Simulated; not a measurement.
## Wannier-function calculation, with input and output: CdI$_{2}$

System: CdI$_{2}$ (R3m, 3 atoms in the cell).
Method: maximally localised Wannier functions of r2SCAN bands, plane waves, PAW, no spin polarisation.

The structure was built on a prototype by a generator. The geometry comes from this level: r2scan-rvv10. It belongs to a series of runs on one base structure; here: metal d.

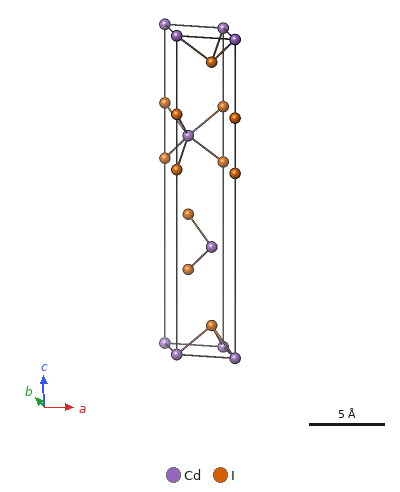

The structure (ball-and-stick view of the cell 3 times as large as that of the calculation, set on its symmetry axes, seen slightly off an axis). An atom can appear more than once, as a periodic image. Near neighbours in the periodic cell (some may lie outside the picture): Cd has 6 I at 3.04 Å; I has 3 Cd at 3.04 Å.

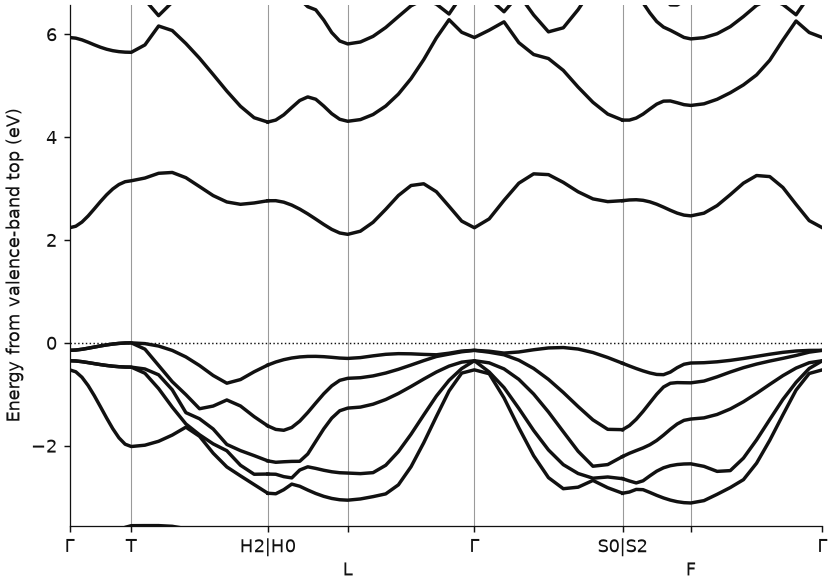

Band structure along Γ–T–H2|H0–L–Γ–S0|S2–F–Γ, with energies from the valence-band top. There is a gap of 2.11 eV on this path, indirect, from T to L.

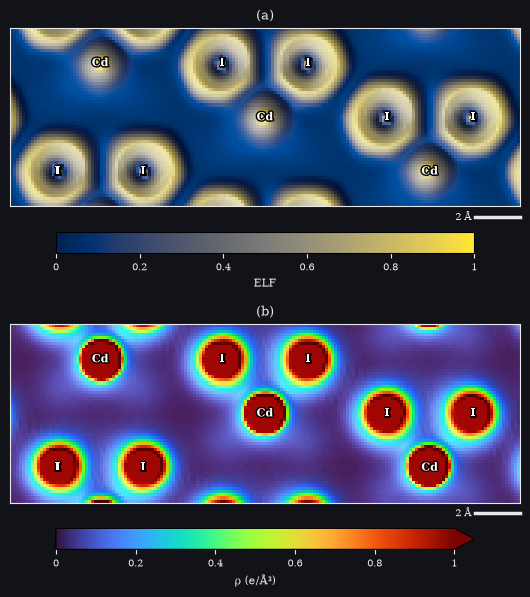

(a) ELF; (b) valence charge density (pseudo) on the (110) plane of the conventional cell. Atoms in the plane: Cd and I. Cd–I (3.04 Å): ρ at the midpoint is about 0.24 e/Å³; the ELF peaks at about 0.75 in the valence shell of I, 1.2 Å from its nucleus, and drops to about 0.10 between the two atoms (ionic bonding with no shared pair). Away from the nuclei the density in this plane falls to 0.006 e/Å³ at its lowest. The strong features right at Cd lie inside the PAW spheres (semicore, d or f shells) and say nothing about bonding. Core electrons are frozen (PAW), so the fields are smoothed inside the atomic spheres.

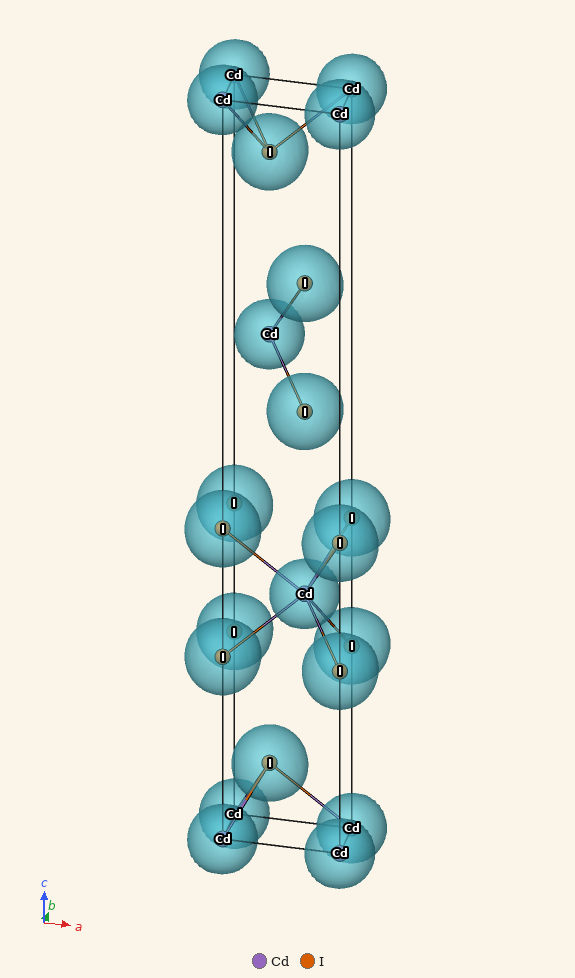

Isosurface of the valence electron density at 0.5 e/Å³ (cyan), seen at an oblique angle. Sticks mark near contacts. The outline is the cell set on symmetry axes. At this value the density breaks into separate islands; it holds about 80 % of the electrons treated as valence (semicore included). It is pinched off along the Cd–I (3.04 Å) contacts. On the grid the lowest density along these lines, outside the cores, is 0.22 e/Å³ (Cd–I, 3.04 Å).

The input and output of the run follow.

Input file:
```yaml
crystal:
  lattice:
    - [2.0634915233, 1.1913573865, 7.2419388689]
    - [-2.0634915233, 1.1913573865, 7.2419388689]
    - [0.0, -2.3827147729, 7.2419388689]
  atoms:
    - { symbol: Cd, position: [4.00247e-05, 4.00247e-05, 4.00247e-05] }
    - { symbol: I, position: [0.4201001782, 0.4201001782, 0.4201001782] }
    - { symbol: I, position: [0.2465264637, 0.2465264637, 0.2465264637] }
kpoints:
  mp_grid: { grid: [6, 6, 6] }
  band_path:
    path:
      - [[0.0, 0.0, 0.0], [-0.5, -0.5, -0.5], [-0.5, -0.1847086033993, -0.8152913966007]]
      - [[-0.1847086033993, 0.1847086033993, -0.5], [-1.456728893278e-17, 1.2679069691e-16, -0.5], [0.0, 0.0, 0.0], [-5.204966127892e-17, 0.3423543016997, -0.3423543016997]]
      - [[-0.3423543016997, 4.824178972115e-17, -0.6576456983003], [-0.5, 1.122234079773e-16, -0.5], [0.0, 0.0, 0.0]]
    npoints: 10
hamiltonian:
  xc: r2scan
scf:
  occupations: { method: fixed }
  n_extra_bands: 6
output:
  forces: false
  stress: false
  eigenvalues: true
  wannier:
    kmesh: [6, 6, 6]
    projections: [{ species: Cd, l: d, shell: 4 }]
    minimise: true
    write_hr: true
    conv_tol: 1.0e-08
    max_iter: 3000
  write_density: true
  write_potential: true
  elf: true
  volumetric_format: npy
```

File wannier.win:
```
! dft wannier90 interface
! projections by site (counted from 0) and shell: 0 4D
! states of the run's bands (counted from 1): 17-21
! their least projectability: 0.9144
num_bands = 5
num_wann  = 5
num_iter  = 2000
conv_tol = 1e-8
conv_window = 5
guiding_centres = true
write_hr = true

begin unit_cell_cart
Ang
       2.0634915233163684       1.1913573864738831        7.241938868897258
      -2.0634915233163684       1.1913573864738831        7.241938868897258
                      0.0      -2.3827147728977662        7.241938868905484
end unit_cell_cart

begin atoms_frac
Cd                4.00247e-5               4.00247e-5               4.00247e-5
I               0.4201001782             0.4201001782             0.4201001782
I               0.2465264637             0.2465264637             0.2465264637
end atoms_frac

mp_grid = 6 6 6
```

Launched with:
```bash
dft run input.yaml --threads 4 --pin off --max-ram 3686MiB --backend cpu --events-out ev --progress --plain --runs-dir out
```

What the program printed:
```
basis.fft_grid_basis auto: the FFT boxes are laid along the combinations [[1, -1, 0], [0, 1, 0], [0, -1, 1]] of the cell's own vectors, 4.127, 7.624 and 4.127 Å long. The dense box has 32×60×32 points. Along the cell's own vectors, as sized, it would have 60×60×60, 3.52 times as many. Of the 6 symmetry operations that the crystal satisfies within crystal.symmetry.tolerance (time reversal apart; of a slab, those that keep its plane) the dense box along the cell's own vectors carries 6, and the one as laid loses 4 of those. basis.fft_grid_basis: typed keeps the cell's own vectors: state it where this run's energies or levels are differenced outside the engine with another run's, or held beside a run that keeps those vectors. Those combinations have planes normal to reciprocal vector 3, as the cell's own vectors have. Each planar average written beside output.write_density, output.write_potential has a row for each plane of the box: 32. The volumetric files lie along those combinations, not along the cell's own vectors: a cube or XSF file states them, and fields.json those of NumPy files.
scf.n_extra_bands = 6 over 27 filled bands (N_el = 54.0): the run solves 33 bands
Engine: dft, aarch64-unknown-linux-gnu
Pseudopotentials: kind: paw
Pseudopotential: Cd, paw, valence charge 20, recommended cutoff 500 eV (meta_gga), Cd.paw
Pseudopotential: I, paw, valence charge 17, recommended cutoff 500 eV (meta_gga), I.paw
Functional definition: r2SCAN
  parameter k0 = 0.174
  parameter k1 = 0.065
  parameter a1 = 4.9479
  exchange = r2scan_x(k0 = k0, k1 = k1, a1 = a1)
  correlation = r2scan_c
Crystal: 3 atoms, lattice volume = 106.820 Å³
Basis set: ecut = 500 eV, 2727 PW (Γ), FFT grids on a1−a2, a2, −a2+a3, exchange–correlation on 128×240×128 points (64 copies of the dense FFT grid, shifted against one another)
Bands: 33, of which v1, the nominal top of the filled ones, is band 27 counted from 1 (26 counted from 0)
Symmetry: 6 space group operations
Space group: R3m (ITA 160), of the structure as read, at distance tolerance 4.7e-5 Å
k-points: 32 of 216 (time reversal used)
Non-local potential: Cd, projectors of the file, l = 0: 3, l = 1: 2, l = 2: 2, l = 3: 1
Non-local potential: I, projectors of the file, l = 0: 2, l = 1: 2, l = 2: 2, l = 3: 2
PAW form: soft (Blöchl's): semilocal exchange-correlation on the pseudo side does not see the compensation charge
PAW frozen core: Cd, regenerated for the run's functional (the file was generated under x = pbe(κ = 0.804, μ = 0.2195149727645171), c = pbe(β = 0.06672455060314922))
PAW frozen core: I, regenerated for the run's functional (the file was generated under x = pbe(κ = 0.804, μ = 0.2195149727645171), c = pbe(β = 0.06672455060314922))
PAW one-centre angular grid: Cd, 590 points (default); XC on 160 Gauss nodes
PAW one-centre angular grid: I, 590 points (default); XC on 160 Gauss nodes
Initial density: superposition of atomic densities (neutral atoms: chi_scale 0, normalization atom), corrected by the library's trained network
Initial wavefunctions: pseudopotential atomic-orbital guess
Functional: x = r2scan, c = r2scan; τ floored in thin density (d = 2e-4 eV/Å³)
SCF iter   1: F=—  HF=-23325.951890 eV  |F-HF|=—  |Δ(HF+E_count)|=         —  Δρ=4.49e-3  dr2=2.58e-2  dr2_τ=1.50e-2  ethr=1.77e-3  ⟨swp⟩=5.1  Hψ=3707  notcnv=0  defer=119
preconditioner: auto → Resta (q_TF=auto, 2.435 Å⁻¹)  ε∞=3.2  [insulator: Δε(μ)=2.118 eV  Ē_g=12.217 eV  n_scr=28 (ndim 8)  ℏωp=18.3 eV  f_vac=0.122  ε∞_Penn≈3.2]
SCF iter   2: F=—  HF=-23325.961349 eV  |F-HF|=—  |Δ(HF+E_count)|=   9.46e-3  Δρ=2.39e-3  dr2=4.76e-3  dr2_τ=5.99e-4  ethr=4.78e-5  ⟨swp⟩=2.7  Hψ=1770  notcnv=0  defer=128
SCF iter   3: F=—  HF=-23325.962821 eV  |F-HF|=—  |Δ(HF+E_count)|=   1.47e-3  Δρ=6.16e-4  dr2=4.87e-4  dr2_τ=2.08e-5  ethr=8.81e-6  ⟨swp⟩=3.3  Hψ=1683  notcnv=0  defer=128
SCF iter   4: F=—  HF=-23325.962900 eV  |F-HF|=—  |Δ(HF+E_count)|=   7.87e-5  Δρ=1.21e-4  dr2=1.42e-5  dr2_τ=8.39e-7  ethr=9.02e-7  ⟨swp⟩=2.0  Hψ=1477  notcnv=0  defer=128
SCF iter   5: F=—  HF=-23325.962939 eV  |F-HF|=—  |Δ(HF+E_count)|=   3.91e-5  Δρ=4.37e-5  dr2=1.77e-6  dr2_τ=6.02e-8  ethr=2.63e-8  ⟨swp⟩=2.0  Hψ=1874  notcnv=0  defer=128
SCF iter   6: F=—  HF=-23325.962940 eV  |F-HF|=—  |Δ(HF+E_count)|=   1.32e-6  Δρ=1.41e-5  dr2=1.60e-7  dr2_τ=6.70e-9  ethr=3.27e-9  ⟨swp⟩=2.0  Hψ=1426  notcnv=0  defer=128
SCF iter   7: F=-23325.962940 eV  HF=-23325.962940 eV  |F-HF|=6.77e-9  |Δ(HF+E_count)|=   1.27e-8  Δρ=3.58e-6  dr2=1.22e-8  dr2_τ=6.33e-10  ethr=1.85e-10  ⟨swp⟩=11.6  Hψ=4677  notcnv=0
SCF 1 converged in 7 iterations: F = -23325.962940 eV  dr2 = 1.22e-8
  greatest PAW one-centre occupation: 1.002 electrons in one spin orbital (limit 2), on the Cd atom at site 0 (counted from 0), in its partial waves of l = 1
NSCF: frozen V_eff on 73 k-points
NSCF: frozen V_eff on 34 k-points
the Wannier pass solved 34 of the 216 points of its mesh, and has the states at the others by symmetry: states obtained by the crystal's operations at points that were solved too leave a residual of 4.00e-13 eV (read by the count's bands and the next), within 5.56e-6 eV
SCF converged after 7 iterations
Free energy (F): -23325.962940 eV
Harris-Foulkes:  -23325.962940 eV  (|F-HF|=6.77e-9)
Internal energy: -23325.962940 eV  (E = F + TS)
E sigma→0 (E₀):  -23325.962940 eV
Fermi energy:    6.276627 eV
--- Per-component energies (eV) ---
  E_band       = -1309.432995
  E_kinetic    = 882.471844
  E_local      = -8295.847949  (includes V_loc(G=0)·N_el)
  E_nonlocal   = -145.948305
  E_hartree    = 4078.729372
  E_xc         = -409.415489
  E_vxc        = -523.643244  (∫ρ·V_xc dr)
  E_paw        = -13784.124373  (= ΣΔE_a)
  E_vpaw       = -1417.185831  (= ΣTr[D̂ρ^β])
  E_aug_tail   = -0.000047  (compensation charges beyond the density's cutoff)
  E_vtau       = 33.257459  (kinetic-family band-sum trace: ∫τ·v_τ [+ j·A + Jᵃ·Aᵃ] dr)
  E_ewald      = -5651.409328
  E_core_change = -0.418665  (= ΣΔE_core)
  E_smearing   = -0.000000  (= −TS)
  E_closure    = 0.000000  (closes the sum)
  Σ components = -23325.962940   (vs F -23325.962940, Δ=0.00e0)
--- Band table (eV; the first three rows and the last of 32) ---
  k-point 0: bands = ["-98.4765", "-58.6559", "-58.6559", "-58.6115", "-38.5981", "-38.5981", "-38.5903", "-38.5903", "-38.5899", "-38.5899", "-38.5875", "-38.5837", "-38.5837", "-38.5812", "-6.4583", "-5.7611", "-1.9760", "-1.9760", "-1.9119", "-1.8894", "-1.8894", "1.9241", "5.7519", "5.9294", "5.9294", "6.1314", "6.1314", "8.5149", "12.2131", "13.1948", "13.1948", "14.0449", "15.5047"]
  k-point 1: bands = ["-98.4765", "-58.6560", "-58.6559", "-58.6115", "-38.5981", "-38.5978", "-38.5904", "-38.5903", "-38.5899", "-38.5897", "-38.5874", "-38.5838", "-38.5837", "-38.5810", "-6.3193", "-5.6926", "-1.9827", "-1.9394", "-1.9022", "-1.8757", "-1.8580", "2.1330", "4.6724", "5.1231", "5.6653", "5.9856", "6.0459", "9.2855", "12.0604", "12.9202", "13.5177", "14.0729", "14.6466"]
  k-point 2: bands = ["-98.4765", "-58.6562", "-58.6560", "-58.6115", "-38.5980", "-38.5973", "-38.5906", "-38.5903", "-38.5899", "-38.5892", "-38.5871", "-38.5839", "-38.5837", "-38.5808", "-6.0119", "-5.5514", "-1.9667", "-1.9281", "-1.8638", "-1.8154", "-1.7831", "2.3918", "3.3787", "3.9738", "5.2112", "5.7124", "6.0601", "8.9645", "10.9507", "12.4760", "13.6909", "14.0488", "15.1099"]
  k-point 31: bands = ["-98.4765", "-58.6559", "-58.6559", "-58.6115", "-38.5981", "-38.5981", "-38.5904", "-38.5904", "-38.5899", "-38.5899", "-38.5875", "-38.5837", "-38.5837", "-38.5812", "-6.2705", "-6.0006", "-1.9762", "-1.9762", "-1.9070", "-1.8891", "-1.8891", "2.7221", "4.2611", "5.8044", "5.8044", "6.2766", "6.2766", "9.4282", "11.9257", "13.1158", "13.1158", "13.8429", "16.0029"]
Wannier search: line search 1 of at most 3000: gauge-dependent spread (as the search counts it) 0.0219038 Å², largest recent change 5.3e-4 Å² and fall left 6.7e-9 Å² against conv_tol 1.0e-8 Å², 0 stops escaped
```

File rho_z.tsv:
```
# z_ang	rho[e/angstrom^3]
# format = dft-planar-average/11
# lattice	2.063491523	1.191357386	7.241938869
# lattice	-2.063491523	1.191357386	7.241938869
# lattice	0.000000000	-2.382714773	7.241938869
# sites	3
# site	48	0.000000000	0.000000000	0.000869569
# site	53	0.000000000	0.000000000	9.127019428
# site	53	0.000000000	0.000000000	5.355988739
0.000000	7.845383e-1
0.238245	7.787936e-1
0.476490	7.298615e-1
0.714735	6.749068e-1
0.952981	6.465625e-1
1.191226	6.540006e-1
1.429471	6.846437e-1
1.667716	7.190486e-1
1.905961	7.473938e-1
2.144206	7.692030e-1
2.382451	7.814053e-1
2.620697	7.778237e-1
2.858942	7.562815e-1
3.097187	7.193075e-1
3.335432	6.664803e-1
3.573677	5.900976e-1
3.811922	4.875323e-1
4.050168	3.730652e-1
4.288413	2.703349e-1
4.526658	1.969493e-1
4.764903	1.538669e-1
5.003148	1.288404e-1
5.241393	1.123256e-1
5.479638	1.038933e-1
5.717884	1.069856e-1
5.956129	1.273255e-1
6.194374	1.730994e-1
6.432619	2.510905e-1
6.670864	3.614260e-1
6.909109	4.935306e-1
7.147354	6.256672e-1
7.385600	7.305285e-1
```

File v_z.tsv:
```
# z_ang	v_es[eV]	v_tot[eV]
# format = dft-planar-average/11
# xc	r2scan
# density_cutoff_ev	2000
# datasets	Cd=:simpson_from_first_knot:soft:shift=0	I=:simpson_from_first_knot:soft:shift=0
# lattice	2.063491523	1.191357386	7.241938869
# lattice	-2.063491523	1.191357386	7.241938869
# lattice	0.000000000	-2.382714773	7.241938869
# sites	3
# site	48	0.000000000	0.000000000	0.000869569
# site	53	0.000000000	0.000000000	9.127019428
# site	53	0.000000000	0.000000000	5.355988739
0.000000	5.907039e0	-3.526790e0
0.238245	5.412658e0	-4.421216e0
0.476490	5.063582e0	-5.118637e0
0.714735	4.859084e0	-5.609633e0
0.952981	4.746846e0	-5.920802e0
1.191226	4.691892e0	-6.092281e0
1.429471	4.704560e0	-6.153448e0
1.667716	4.801092e0	-6.100720e0
1.905961	4.965253e0	-5.954976e0
2.144206	5.153422e0	-5.755412e0
2.382451	5.332215e0	-5.508128e0
2.620697	5.517892e0	-5.207572e0
2.858942	5.748449e0	-4.819857e0
3.097187	6.030401e0	-4.301548e0
3.335432	6.358143e0	-3.664891e0
3.573677	6.727193e0	-2.951837e0
3.811922	7.126264e0	-2.184071e0
4.050168	7.527635e0	-1.391347e0
4.288413	7.904095e0	-6.146698e-1
4.526658	8.263126e0	1.482935e-1
4.764903	8.639434e0	9.306991e-1
5.003148	9.030592e0	1.692377e0
5.241393	9.365488e0	2.338809e0
5.479638	9.527532e0	2.746067e0
5.717884	9.455493e0	2.770990e0
5.956129	9.199161e0	2.417035e0
6.194374	8.847320e0	1.838408e0
6.432619	8.452056e0	1.139411e0
6.670864	8.028496e0	3.714094e-1
6.909109	7.572070e0	-4.590997e-1
7.147354	7.059078e0	-1.420163e0
7.385600	6.485194e0	-2.489394e0
```

File wannier.spreads.toml:
```
omega_i_ang2 = 4.058993006071887
omega_d_ang2 = 0.0018343178689301212
omega_od_ang2 = 0.014992149026316423
omega_total_ang2 = 4.075819472967134
least_projectability = 0.9144241098499359
b_vectors_match_mmn = true
n_iter = 17
converged = true
rejected_fitted_steps = 0

[[wannier]]
r = [0.000000000018887135554667866, 0.00014571997956835521, 0.001035869673850134]
spread = 0.6194121109189191

[[wannier]]
r = [0.0000000003364470864784257, 0.026480304089627815, -0.038566373336285216]
spread = 0.8631124445767104

[[wannier]]
r = [-0.0000000003001307197220372, -0.026485191003986417, -0.038617935191425506]
spread = 0.8636841742684387

[[wannier]]
r = [0.0000000007790722188241193, -0.027269765780613478, 0.04165192247507962]
spread = 0.8646578708127218

[[wannier]]
r = [-0.0000000006748741900230697, 0.02730545368390877, 0.04164572794134269]
spread = 0.8649528723893424

[[curvature_check]]
after_line_search = 17
omega_tilde_before_ang2 = 0.016826466895246545
krylov_steps = 26
lowest_ritz_value_ang2 = -1.4807172855524721e-6
residual_ang2 = 1.9043735482174785e-14
settled = true
first_negative_step = 15
curvature_along_ang2 = -1.4807172855524721e-6
angle_rad = 0.06445303473579998
omega_tilde_lowest_ang2 = 0.016826462106054794
outcome = "no-descent"
```

Results in brief:

```tsv
quantity	value
outcome	converged
space group (tolerance 0.01 Å)	R3m (160)
electrons treated	54
free energy	−23325.9629 eV
total spread of the Wannier functions	4.076 Å²
Fermi energy	6.277 eV
gap on the k-point mesh	2.11 eV
hardware	4 threads of Arm Neoverse V2, 24 GiB of memory available, shared host
wall time	15 s (CPU time 57 s)
peak memory	0.81 GiB
```

Spin-orbit coupling is left out, which matters for I.
